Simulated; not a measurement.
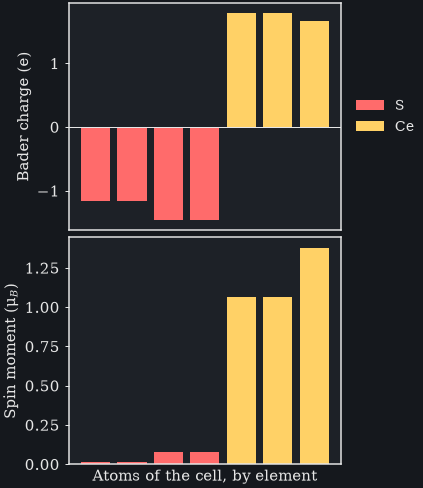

Bader charges of the atoms (positive: electrons lost), with their spin moments below. System: Ce$_{3}$S$_{4}$, space group R-3m, 7 atoms in the cell, a structure borrowed from another compound. Computed with an electronic-structure code: DFT with r2SCAN, PAW plane waves, U = 2.88 eV, J = 0.75 eV on Ce f, spin-polarised, 5×5×2 k mesh, 500 eV cutoff.

The Bader charges are Ce from +1.67 to +1.78 e and S from −1.45 to −1.17 e. Electrons move from Ce to S, 5.2 e a cell. The charges of the S atoms differ by up to 0.29 e, so they sit on unlike sites. The largest moments sit on Ce, up to 1.4 μB, all parallel; the cell's net moment is 3.7 μB.

The run may have settled in a state above the lowest, so this need not be the ground state. The structure was built from a prototype or by substitution, so it need not be a known phase. The cell is at 9 GPa in this functional.

Cost: the run behind this (7 atoms in its input) needed 99 s of wall time on one thread (processor not recorded). The program was a development build.
